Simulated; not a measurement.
## Al3Ru2: a changed input and its effect

System: Al3Ru2 (Pm-3m, 5 atoms in the cell).
Method of run A: DFT PBE, scalar-relativistic, plane waves, PAW, no spin polarisation.

The structure was made by a generator, so it may or may not be a known phase. Text and figures count atoms from 1; the logs count them from 0 in places.

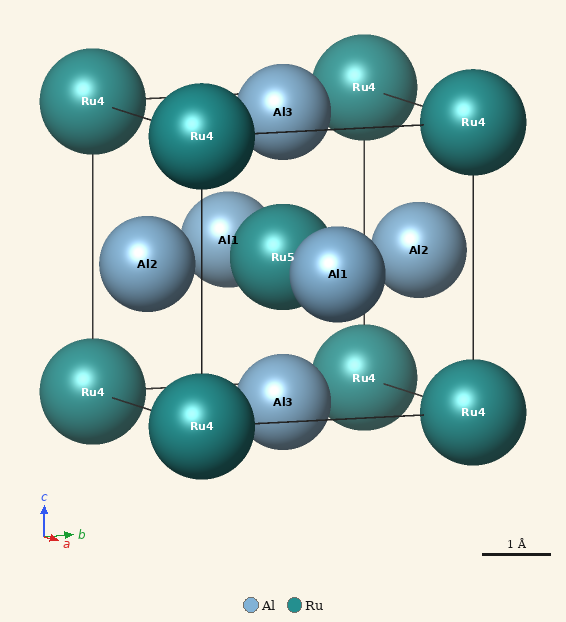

Figure 1. The input geometry (spheres-only view of the cell of the calculation, seen slightly off an axis; atoms are numbered from 1 in the order of the input).

## The input, run A
```yaml
crystal:
  lattice:
    - [4.33567688, 0.0, 0.0]
    - [0.0, 4.33567688, 0.0]
    - [0.0, 0.0, 4.33567688]
  atoms:
    - { symbol: Al, position: [0.0, 0.5, 0.5] }
    - { symbol: Al, position: [0.5, 0.0, 0.5] }
    - { symbol: Al, position: [0.5, 0.5, 0.0] }
    - { symbol: Ru, position: [0.0, 0.0, 0.0] }
    - { symbol: Ru, position: [0.5, 0.5, 0.5] }
basis:
  ecutwfc: 420
kpoints:
  mp_grid: { grid: [4, 4, 4] }
hamiltonian:
  xc: pbe
scf:
  occupations: { method: gaussian, width: 0.1 }
  lower_state_search: "off"
output:
  forces: true
  stress: true
  eigenvalues: true
```

Launched with:
```bash
dft run input.yaml --threads 1 --pin off --max-ram 2560MiB --backend cpu --events-out ev --progress --plain --runs-dir out
```

Hardware: 1 thread of Intel Xeon @ 2.70GHz, 189 GiB of memory available, shared host.

## Output, shortened to warnings, some set-up lines, iterations and results (run A)
```
Basis set: ecut = 420 eV, 1575 PW (Γ), exchange–correlation on 60×60×60 points (8 copies of the dense FFT grid, shifted against one another)
Symmetry: 48 space group operations
k-points: 10 of 64
Initial density: superposition of atomic densities (neutral atoms: chi_scale 0, normalization atom), corrected by the library's trained network
[...]
SCF iter   1: F=—  HF=-13366.867335 eV  |F-HF|=—  |Δ(HF+E_count)|=         —  Δρ=1.98e-2  dr2=7.62e-1  ethr=1.77e-3  ⟨swp⟩=5.9  Hψ=1151  notcnv=0
SCF iter   2: F=—  HF=-13366.806302 eV  |F-HF|=—  |Δ(HF+E_count)|=   6.10e-2  Δρ=7.16e-3  dr2=1.22e-1  ethr=1.77e-3  ⟨swp⟩=1.3  Hψ=344  notcnv=0  defer=2
SCF iter   3: F=—  HF=-13366.794210 eV  |F-HF|=—  |Δ(HF+E_count)|=   1.21e-2  Δρ=1.25e-3  dr2=2.38e-3  ethr=2.99e-4  ⟨swp⟩=1.5  Hψ=263  notcnv=0  defer=5
SCF iter   4: F=—  HF=-13366.793823 eV  |F-HF|=—  |Δ(HF+E_count)|=   3.86e-4  Δρ=2.07e-4  dr2=4.37e-5  ethr=5.81e-6  ⟨swp⟩=2.3  Hψ=394  notcnv=0  defer=5
SCF iter   5: F=—  HF=-13366.793659 eV  |F-HF|=—  |Δ(HF+E_count)|=   1.65e-4  Δρ=6.40e-5  dr2=3.76e-6  ethr=1.07e-7  ⟨swp⟩=2.4  Hψ=424  notcnv=0  defer=5
SCF iter   6: F=—  HF=-13366.793658 eV  |F-HF|=—  |Δ(HF+E_count)|=   6.64e-7  Δρ=1.77e-5  dr2=3.81e-7  ethr=9.18e-9  ⟨swp⟩=2.1  Hψ=365  notcnv=0  defer=5
SCF iter   7: F=-13366.793658 eV  HF=-13366.793658 eV  |F-HF|=1.95e-8  |Δ(HF+E_count)|=   2.63e-8  Δρ=4.81e-6  dr2=3.02e-8  ethr=2.44e-10  ⟨swp⟩=7.2  Hψ=1093  notcnv=0
SCF 1 converged in 7 iterations: F = -13366.793658 eV  dr2 = 3.02e-8
SCF converged after 7 iterations
Free energy (F): -13366.793658 eV
Harris-Foulkes:  -13366.793658 eV  (|F-HF|=1.95e-8)
Internal energy: -13366.782360 eV  (E = F + TS)
E sigma→0 (E₀):  -13366.788009 eV
Entropy (-TS):   -0.011298 eV (-2.260 meV/atom)
Fermi energy:    11.956699 eV
--- Per-component energies (eV) ---
  E_band       = -381.502127
  E_kinetic    = 1118.781785
  E_local      = -4370.171249  (includes V_loc(G=0)·N_el)
  E_nonlocal   = 729.608143
  E_hartree    = 1586.318814
  E_xc         = -503.033567
  E_vxc        = -568.584326  (∫ρ·V_xc dr)
  E_paw        = -8330.189603  (= ΣΔE_a)
  E_vpaw       = -463.775064  (= ΣTr[D̂ρ^β])
  E_aug_tail   = -0.000372  (compensation charges beyond the density's cutoff)
  E_ewald      = -3598.096311
  E_smearing   = -0.011298  (= −TS)
  E_closure    = 0.000000  (closes the sum)
  Σ components = -13366.793658   (vs F -13366.793658, Δ=0.00e0)
--- Forces (eV/Å), atoms counted from 1 ---
  atom   1  Al     0.00000000     0.00000000    -0.00000000
  atom   2  Al    -0.00000000     0.00000000     0.00000000
  atom   3  Al    -0.00000000    -0.00000000     0.00000000
  atom   4  Ru    -0.00000000    -0.00000000     0.00000000
  atom   5  Ru     0.00000000    -0.00000000     0.00000000
  max |Σ_I F_I| component: 1.18e-28 eV/Å
--- Stress (GPa, compression-positive) ---
       16.263219       0.000000       0.000000
        0.000000      16.263219       0.000000
        0.000000       0.000000      16.263219
  P = ⅓ Tr σ = 16.2632 GPa (162.632 kbar)
```

For run B the input was changed thus:
```diff
-    - [4.33567688, 0.0, 0.0]
-    - [0.0, 4.33567688, 0.0]
-    - [0.0, 0.0, 4.33567688]
+    - [4.52682743, 0.0, 0.0]
+    - [0.0, 4.52682743, 0.0]
+    - [0.0, 0.0, 4.52682743]
-    - { symbol: Ru, position: [0.0, 0.0, 0.0] }
-    - { symbol: Ru, position: [0.5, 0.5, 0.5] }
+    - { symbol: Ru, position: [0.0, 0.0, 0.0], spin: 1.0 }
+    - { symbol: Ru, position: [0.5, 0.5, 0.5], spin: 1.0 }
+  populations: true
+magnetization:
+  spin_polarized: true
```

What does this change do to the results?

With the same functional and potentials, run B lies 102.4 meV per atom lower. The pressure goes from 16.26 to 0.80 GPa. The volume per atom goes from 16.30 to 18.55 Å³. With spin allowed, the absolute moment of the cell comes to 1.16 μB. The SCF takes 14 iterations against 7. The plane waves at Γ go from 1575 to 1839. The two runs start from different initial densities, which also moves the count.

## Output, shortened to warnings, some set-up lines, iterations and results (run B)
```
Basis set: ecut = 420 eV, 1839 PW (Γ), exchange–correlation on 64×64×64 points (8 copies of the dense FFT grid, shifted against one another)
Symmetry: 48 space group operations
k-points: 10 of 64
Initial density: superposition of atomic densities (chi_scale 0.1, normalization cell)
[...]
SCF iter   1: F=—  HF=-13369.050182 eV  |F-HF|=—  |Δ(HF+E_count)|=         —  Δρ=5.73e-2 (↑3.94e-2 ↓5.73e-2)  dr2=1.95e1  dr2_m=4.57e-1  M=1.617 μB ∫|m|=1.713 μB  β_m=0.30  …
SCF iter   2: F=—  HF=-13367.675786 eV  |F-HF|=—  |Δ(HF+E_count)|=    1.37e0  Δρ=2.82e-2 (↑2.82e-2 ↓2.68e-2)  dr2=1.55e0  dr2_m=2.61e-1  M=0.955 μB ∫|m|=1.187 μB  β_m=0.30  …
SCF iter   3: F=—  HF=-13367.523835 eV  |F-HF|=—  |Δ(HF+E_count)|=   1.52e-1  Δρ=1.85e-2 (↑1.85e-2 ↓1.82e-2)  dr2=8.83e-1  dr2_m=1.30e-1  M=1.038 μB ∫|m|=1.241 μB  β_m=0.30  …
SCF iter   4: F=—  HF=-13367.278950 eV  |F-HF|=—  |Δ(HF+E_count)|=   2.45e-1  Δρ=1.01e-2 (↑9.30e-3 ↓1.01e-2)  dr2=4.46e-2  dr2_m=6.80e-2  M=1.045 μB ∫|m|=1.233 μB  β_m=0.30  …
SCF iter   5: F=—  HF=-13367.288062 eV  |F-HF|=—  |Δ(HF+E_count)|=   9.11e-3  Δρ=7.63e-3 (↑7.63e-3 ↓6.96e-3)  dr2=1.74e-2  dr2_m=4.27e-2  M=0.995 μB ∫|m|=1.182 μB  β_m=0.30  …
[... 5 lines ...]
SCF iter  11: F=—  HF=-13367.305501 eV  |F-HF|=—  |Δ(HF+E_count)|=   1.44e-6  Δρ=5.26e-5 (↑2.49e-5 ↓5.26e-5)  dr2=1.96e-6  dr2_m=1.16e-6  M=1.000 μB ∫|m|=1.156 μB  β_m=0.90  …
SCF iter  12: F=-13367.305502 eV  HF=-13367.305502 eV  |F-HF|=2.45e-8  |Δ(HF+E_count)|=   1.34e-6  Δρ=1.02e-5 (↑1.01e-5 ↓1.02e-5)  dr2=4.48e-8  dr2_m=8.20e-8  M=1.001 μB …
SCF iter  13: F=-13367.305502 eV  HF=-13367.305502 eV  |F-HF|=9.53e-10  |Δ(HF+E_count)|=   1.31e-7  Δρ=2.38e-6 (↑1.19e-6 ↓2.38e-6)  dr2=7.51e-9  dr2_m=1.79e-9  M=1.002 μB …
SCF iter  14: F=-13367.305502 eV  HF=-13367.305502 eV  |F-HF|=6.69e-10  |Δ(HF+E_count)|=   2.52e-9  Δρ=4.27e-7 (↑4.27e-7 ↓4.14e-7)  dr2=9.83e-10  dr2_m=2.41e-11  M=1.002 μB …
SCF 1 converged in 14 iterations: F = -13367.305502 eV  dr2 = 9.83e-10
SCF converged after 14 iterations
Magnetization: 1.0016 μB (21.0008 up, 19.9992 down)
Absolute magnetization: 1.1601 μB (∫|ρ↑−ρ↓|, with the PAW one-centre terms)
Spin contamination: 0.0298 ħ² per cell (⟨S²⟩ above its minimum at these occupations)
Per-site moments (μB) at R_I (Å): [(-0.0027178348168757993, 0.9336581574375001), (-0.0027178348168757616, 0.9336581574375001), (-0.0027178348168758184, 0.9336581574375001), (0.943884213165421, 1.3203920288683868), (0.06024592136496024, 0.9336581574375001)]
Free energy (F): -13367.305502 eV
Harris-Foulkes:  -13367.305502 eV  (|F-HF|=6.69e-10)
Internal energy: -13367.288169 eV  (E = F + TS)
E sigma→0 (E₀):  -13367.296836 eV
Entropy (-TS):   -0.017333 eV (-3.467 meV/atom)
Fermi energy:    10.101575 eV
--- Per-component energies (eV) ---
  E_band       = -448.391810
  E_kinetic    = 1105.575285
  E_local      = -4597.198180  (includes V_loc(G=0)·N_el)
  E_nonlocal   = 727.085842
  E_hartree    = 1669.858823
  E_xc         = -497.926008
  E_vxc        = -561.798561  (∫ρ·V_xc dr)
  E_paw        = -8328.521063  (= ΣΔE_a)
  E_vpaw       = -461.772689  (= ΣTr[D̂ρ^β])
  E_aug_tail   = -0.000355  (compensation charges beyond the density's cutoff)
  E_ewald      = -3446.162512
  E_smearing   = -0.017333  (= −TS)
  E_closure    = -0.000000  (closes the sum)
  Σ components = -13367.305502   (vs F -13367.305502, Δ=0.00e0)
--- Forces (eV/Å), atoms counted from 1 ---
  atom   1  Al     0.00000000     0.00000000     0.00000000
  atom   2  Al    -0.00000000    -0.00000000     0.00000000
  atom   3  Al    -0.00000000     0.00000000     0.00000000
  atom   4  Ru    -0.00000000     0.00000000    -0.00000000
  atom   5  Ru     0.00000000    -0.00000000     0.00000000
  max |Σ_I F_I| component: 8.38e-29 eV/Å
--- Stress (GPa, compression-positive) ---
        0.803228       0.000000       0.000000
        0.000000       0.803228      -0.000000
        0.000000      -0.000000       0.803228
  P = ⅓ Tr σ = 0.8032 GPa (8.032 kbar)
--- Löwdin populations: 5 sites ---
  site symbol       q [e]    m [muB]
     0     Al      2.7842    -0.0262
     1     Al      2.7842    -0.0262
     2     Al      2.7842    -0.0262
     3     Ru     15.8821     0.9978
     4     Ru     16.5569     0.0854
  spilling = 0.005079 (of n_electrons = 41.000000)
```

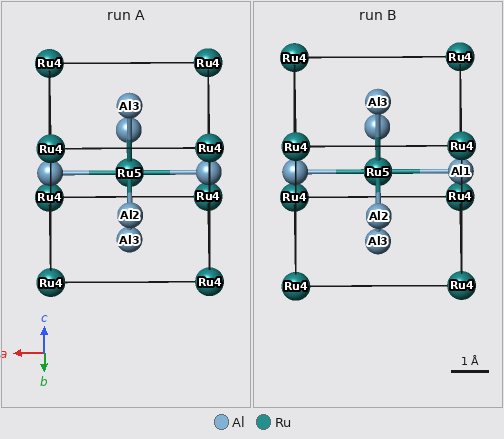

Figure 2. The two input geometries at one scale (ball-and-stick view of the cell of the calculation, seen at an oblique angle). The atoms keep their places relative to the cell (all moves are under 0.005 Å). The volume changes by +13.8 %, with a = b = c 4.336 → 4.527 Å (+4.4 %). Among the contacts that change: Al1–Ru5 2.168 → 2.263 Å.

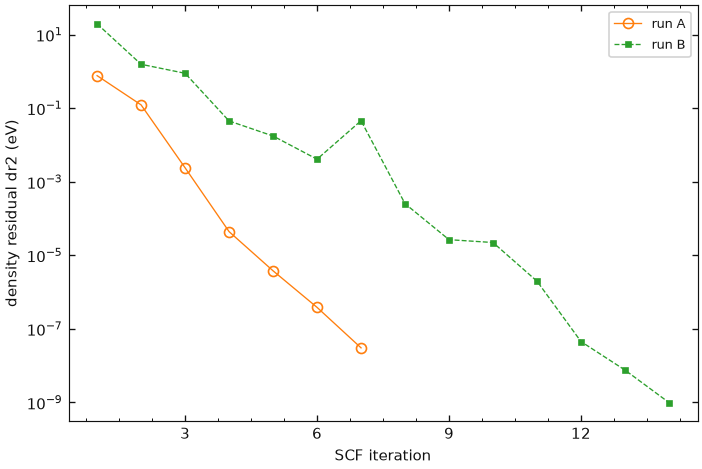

Figure 3. Convergence of the two runs: density residual dr2 against the SCF iteration. Run A takes 7 iterations in all, and run B takes 14.

## The two runs side by side

| quantity | run A | run B |
| --- | --- | --- |
| outcome | converged | converged |
| free energy per atom (eV) | −2673.3587 | −2673.4611 |
| energy per atom, smearing taken to zero (eV) | −2673.3576 | −2673.4594 |
| gap on the mesh (eV) | 0.00 | 0.00 |
| pressure (GPa) | 16.26 | 0.80 |
| volume per atom (Å³) | 16.30 | 18.55 |
| largest force (eV/Å) | 0.000 | 0.000 |
| SCF iterations | 7 | 14 |
| irreducible k-points | 10 | 10 |
| plane waves at Γ | 1575 | 1839 |
| net moment of the cell (μB) | – | 1.00 |
| absolute moment of the cell (μB) | – | 1.16 |
| wall time (shared host) | 1.5 s | 6.1 s |

For run A: The cell is under a pressure of 16.3 GPa at this level, so it is not at its volume of zero pressure.
